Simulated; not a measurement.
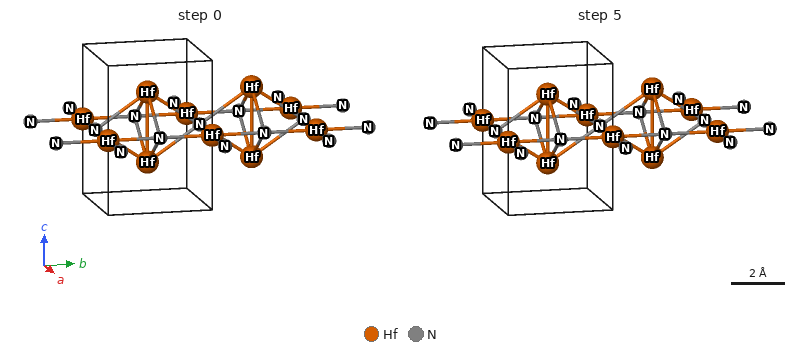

The structure of solid Hf3N2 (a generated structure, set up in P4/mmm) (coarse preliminary run) before (left) and after (right) a relaxation, at one scale.

A ball-and-stick model of the cell of the calculation, repeated 1 × 2 × 1 with one cell outlined, seen slightly off an axis.

All numbers below come from DFT PBE, scalar-relativistic, plane waves, PAW.

Input file:
```yaml
crystal:
  lattice:
    - [4.1005913077, 0.0, 0.0]
    - [0.0, 4.1005913077, 0.0]
    - [0.0, 0.0, 5.8388260192]
  atoms:
    - { symbol: Hf, position: [0.5, 0.5, 0.734705104] }
    - { symbol: Hf, position: [0.5, 0.5, 0.265294896] }
    - { symbol: Hf, position: [0.0, 0.0, 0.5] }
    - { symbol: "N", position: [0.0, 0.5, 0.5] }
    - { symbol: "N", position: [0.5, 0.0, 0.5] }
basis:
  ecutwfc: 420
kpoints:
  mp_grid: { grid: [4, 4, 4] }
hamiltonian:
  xc: pbe
scf:
  occupations: { method: gaussian, width: 0.1 }
  lower_state_search: "off"
output:
  forces: true
  stress: true
  eigenvalues: true
relax:
  adjacent_minimum: "off"
  f_tol: 0.04
  max_steps: 70
  cell: { stress_tol: 0.4 }
```

Command:
```bash
dft run input.yaml --threads 1 --pin off --max-ram 2560MiB --backend cpu --events-out ev --progress --plain --runs-dir out
```

### What changed between the two?

The energy falls by 5.4 meV per atom in 3 accepted moves (5 points after the start). Largest force component: 0.43 eV/Å at the start, 0.0013 eV/Å at the end. Pressure: −0.22 GPa at the start and −0.01 GPa at the end. The line search rejected the trial step at point 1 of the run, counted from 0. The SCF was repeated once at an unchanged geometry on a basis and grid sized afresh for the cell, which shifted the energy by 0.2 meV per atom at most. No atom moves by more than 0.005 Å relative to the cell. Cell: a = b 4.101 → 4.118 Å (+0.4 %), c 5.839 → 5.725 Å (−2.0 %). Volume −1.1 %. Some distances before and after: Hf1–Hf2 3.098 → 3.039 Å, Hf1–Hf2 (another image) 2.741 → 2.686 Å, Hf3–N4 2.050 → 2.059 Å, Hf1–N4 2.466 → 2.458 Å. The space group stays P4/mmm (No. 123).

Limits of the set-up: the k-point mesh may be coarse for a cell with partly filled bands; without a dispersion correction the spacing of layers or molecules that only dispersion holds together is unreliable.

Cost: a run of the PBE cell relaxation behind this (5 atoms in its input) took 67 s of wall time on one thread of Intel Xeon Platinum 8259CL (Skylake/Cascade Lake), with a peak memory of 0.46 GiB. The host was shared with other jobs. The program was a development build.
